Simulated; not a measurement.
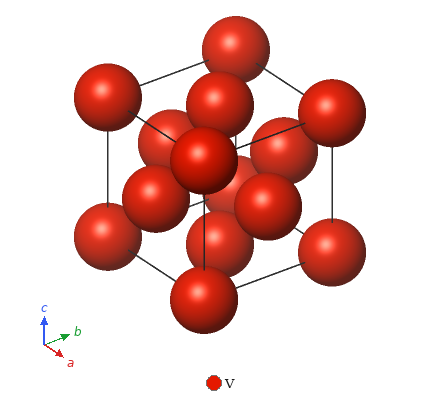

The structure; the drawing may span several cells.

Given this structure, coordinates from a relaxation with the program, DFT, r2SCAN, plane waves (500 eV) with PAW, scalar-relativistic; the starting structure was generated, so it need not be a known form of this composition, written in its standard cell:

```xyz
4
Lattice="3.8016 0.0000 0.0000 0.0000 3.8016 0.0000 0.0000 0.0000 3.8016" Properties=species:S:1:pos:R:3 pbc="T T T"
V     0.0000    0.0000    0.0000
V     0.0000    1.9008    1.9008
V     1.9008    0.0000    1.9008
V     1.9008    1.9008    0.0000
```

Predict the [111] zone-axis pattern (200 kV, kinematic, B = 0.5 Å²).

The spots form a hexagonal net with both shortest vectors at d = 1.34 Å, 60.0° apart. They are -2 2 0 and -2 0 2. The pattern has symmetry 6mm. The lattice centring (F) removes all reflections that break h + k = 2n, h + l = 2n.

Strongest reflections with d > 0.80 Å, one of each family (|F|² from tabulated Gaussian fits of the electron scattering factors, times a small damping for the curvature of the Ewald sphere):

| hkl | d (Å) | I (strongest = 100) |
| --- | --- | --- |
| 2 0 -2 | 1.344 | 100 |

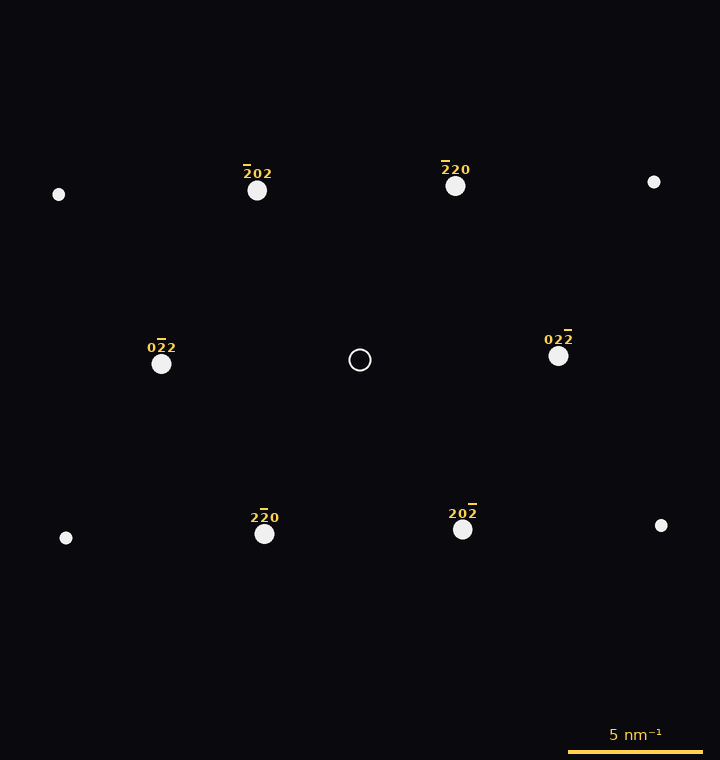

Calculated pattern, seen from the source side with [111] pointing towards the source.

Cost: the r2SCAN relaxation behind this needed 14 s of wall time on one thread of Intel Xeon Platinum 8259CL (Skylake/Cascade Lake). Launch command: `dft run input.yaml --threads 1 --pin off --max-ram 3584MiB --backend cpu --events-out ev --progress --plain --runs-dir out`. The host was shared with other jobs. The program was a development build.
